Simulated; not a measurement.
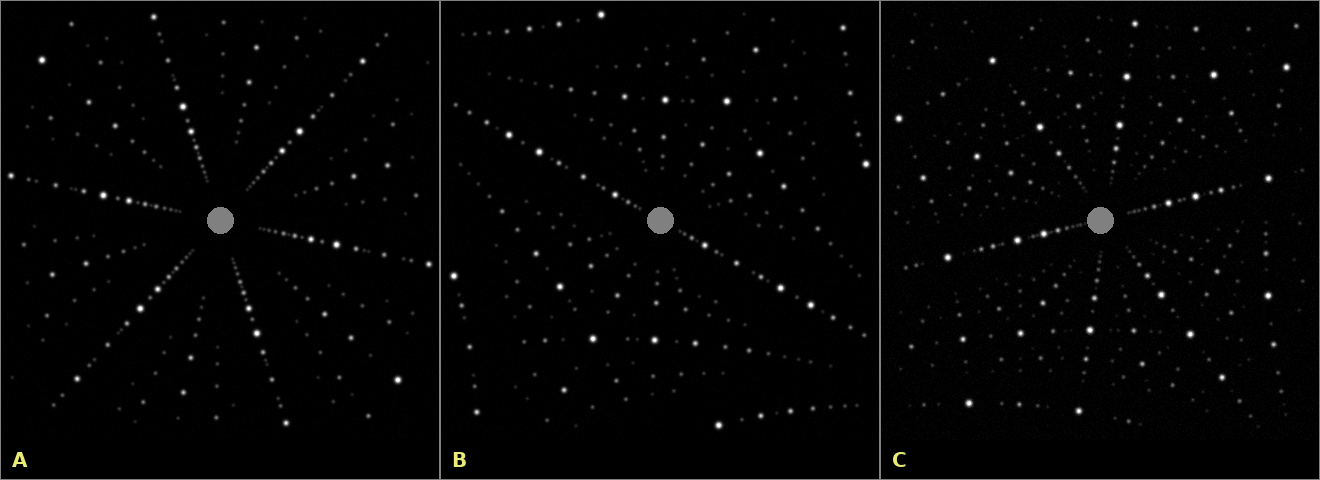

Simulated back-reflection Laue patterns (white X-rays, 0.45 to 2.2 Å, flat plate covering ±45° about the beam, kinematic intensities, seen from the source). Crystal: BaS, space group P6_3/mmc (No. 194), a = 4.376 Å, c = 7.684 Å (hexagonal axes). Structure: the end point of a relaxation with the program, DFT PBEsol, scalar-relativistic, plane waves, PAW; the starting structure was generated, so it need not be a known form of this composition.

```csv
atom,site,symmetry,x,y,z
Ba,2a,-3m.,0.0000,0.0000,0.0000
S,2c,-6m2,0.3333,0.6667,0.2500
```

Q: The directions [001], [100], [211] point towards the source, in some order. Which is which?

A: A: [001], symmetry 6mm (a sixfold axis with mirror lines). B: [100], symmetry 2mm (a twofold axis with two mirror lines). C: [211], symmetry m (one mirror line). The Laue class is 6/mmm.

The PBEsol elastic-constant run behind this (4 atoms in its input) needed 48 s of wall time on 4 threads (processor not recorded). Command: `dft run input.yaml --threads 4 --pin off --max-ram 4096MiB --backend cpu --events-out ev --progress --plain --runs-dir out`. The program was a development build.
